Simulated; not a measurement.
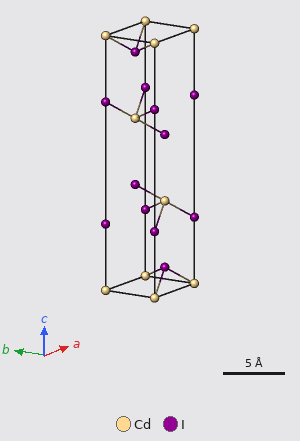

Lattice vibrations of a crystal of CdI2 (a generated structure), at the zone centre. A ball-and-stick model of the conventional cell (3 times the calculation's cell), seen from a free direction. Lengths and directions refer to the drawn axes.

The calculation used DFT PBE, scalar-relativistic, plane waves, PAW.

Input
```yaml
crystal:
  lattice:
    - [2.1655315591, 1.2502702286, 7.8365499943]
    - [-2.1655315591, 1.2502702286, 7.8365499943]
    - [0.0, -2.5005404572, 7.8365499943]
  atoms:
    - { symbol: Cd, position: [0.0, 0.0, 0.0] }
    - { symbol: I, position: [0.7397349691, 0.7397349691, 0.7397349691] }
    - { symbol: I, position: [0.2602650309, 0.2602650309, 0.2602650309] }
basis:
  ecutwfc: 420
kpoints:
  mp_grid: { grid: [6, 6, 6] }
hamiltonian:
  xc: pbe
scf:
  occupations: { method: fixed }
output:
  eigenvalues: true
phonons:
  method: dfpt
  dielectric: true
  rigid_motions: translations
  eigenvectors: true
  qmesh: [2, 2, 2]
  temperatures: { t_max: 1000, t_step: 100 }
  qpath:
    path:
      - [[0.0, 0.0, 0.0], [0.5, 0.5, 0.5], [0.81636392, 0.18363608, 0.5]]
      - [[0.5, -0.18363608, 0.18363608], [0.5, 0.0, 0.0], [0.0, 0.0, 0.0], [0.34181804, -0.34181804, 0.0]]
      - [[0.65818196, 0.0, 0.34181804], [0.5, 0.0, 0.5], [0.0, 0.0, 0.0]]
    npoints: 8
```

Run as
```bash
dft run input.yaml --threads 1 --pin off --max-ram 2560MiB --backend cpu --events-out ev --progress --plain --runs-dir out
```

Frequencies are those without the non-analytic (LO–TO) term.

Q: Give the spectrum at this point.

A: The calculation's cell holds 3 atoms, so there are 6 optical modes, in 4 levels. The optical modes span E_g + E_u + A₁g + A₂u. No level is unstable.

```tsv
level	symmetry	frequency (cm⁻¹)	activity
1	E_g	45	Raman-active
2	E_u	74	infrared-active
3	A₁g	98	Raman-active
4	A₂u	130	infrared-active
```

The modes drawn as arrows (one member of each degenerate set):

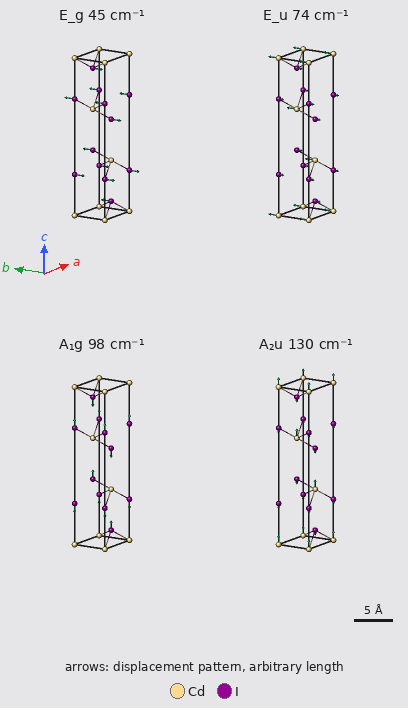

Cost: the PBE phonon run behind this took 15 min of wall time on one thread of Intel Xeon Platinum 8488C (Sapphire Rapids), with a peak memory of 1.7 GiB. The host was shared, so the time is rough. The program was a development build.
